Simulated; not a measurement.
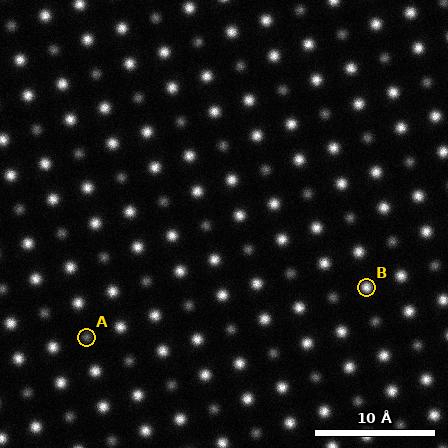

HAADF-like image of Th2TeN2 (I4/mmm, No. 139) along [100]. The image is simulated as a sum over atoms of Z^1.7, blurred by a 0.68 Å probe (no channelling). The probe carries 25 % of its weight in a tail 2.5 times as wide. Shot noise was added. Structure used: the geometry given to an electronic-structure calculation, possibly off equilibrium.

```
Th N Te
1.0
     4.10300    0.00000    0.00000
     0.00000    4.10300    0.00000
     0.00000    0.00000   13.13452
Th N Te
4 4 2
Cartesian
  0.0000 0.0000 4.4219
  2.0515 2.0515 2.1454
  2.0515 2.0515 10.9891
  0.0000 0.0000 8.7126
  0.0000 2.0515 3.2836
  2.0515 0.0000 3.2836
  2.0515 0.0000 9.8509
  0.0000 2.0515 9.8509
  0.0000 0.0000 0.0000
  2.0515 2.0515 6.5673
```

Q: What lies under each ring?

A: Te (1 Te per 4.10 Å along the beam; about 40 % of the brightest peak). B: Th (1 Th per 4.10 Å along the beam; the brightest kind). Brightness is counted from the darkest point of the image.

The calculation behind this (5 atoms in its input, 2 SCF iterations) took 67 s on 8 threads (processor not recorded). The program was a development build.
